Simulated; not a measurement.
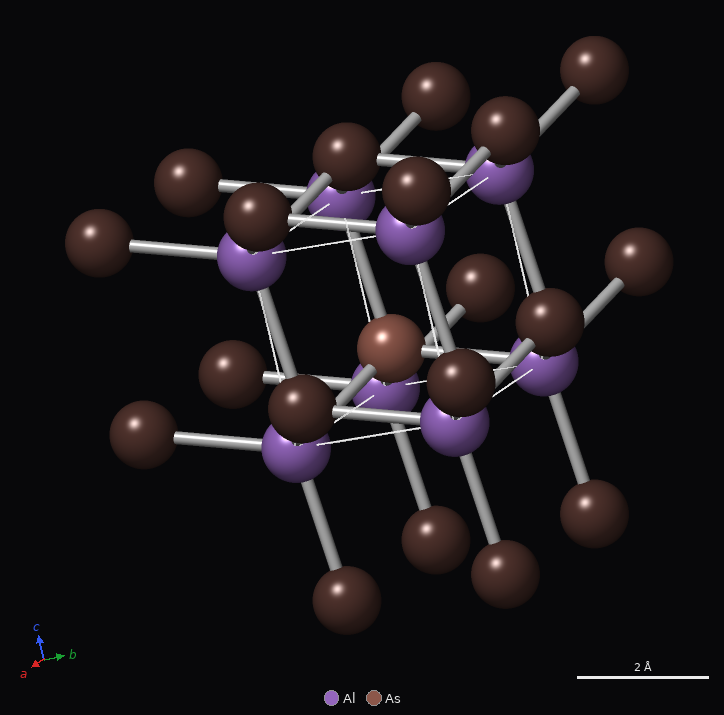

View slightly off an axis, drawn as a ball-and-stick model. The parallelepiped is the simulation cell. Periodic images bonded to atoms of the box are shown as well, in fainter colours.

```xyz
2
Lattice="0.0000 2.8686 2.8686 2.8686 0.0000 2.8686 2.8686 2.8686 0.0000" Properties=species:S:1:pos:R:3 pbc="T T T"
Al    0.0000    0.0000    0.0000
As    1.4343    1.4343    1.4343
```

Theory: DFT, PAW plane waves, PBE. Numerical settings: wavefunction cutoff 420 eV, k-mesh 8×8×8, Fermi-Dirac smearing of 0.1 eV, no spin polarisation.

Give the Bader charge of each element.

Answer. Al +1.94 e; As -1.94 e.

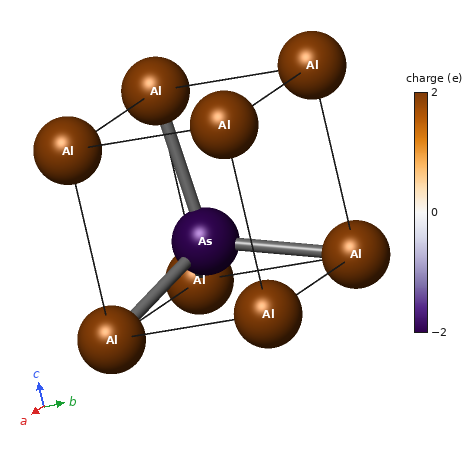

The atoms coloured by those charges.

The picture shows a generated cell, made by putting these elements into a known structure type (the compound may or may not exist in this form); the geometry isn't optimised. It went into a calculation with the program.

The run behind this (2 atoms in its input) took 22 s (wall time) on one thread (processor not recorded). The program was a development build.
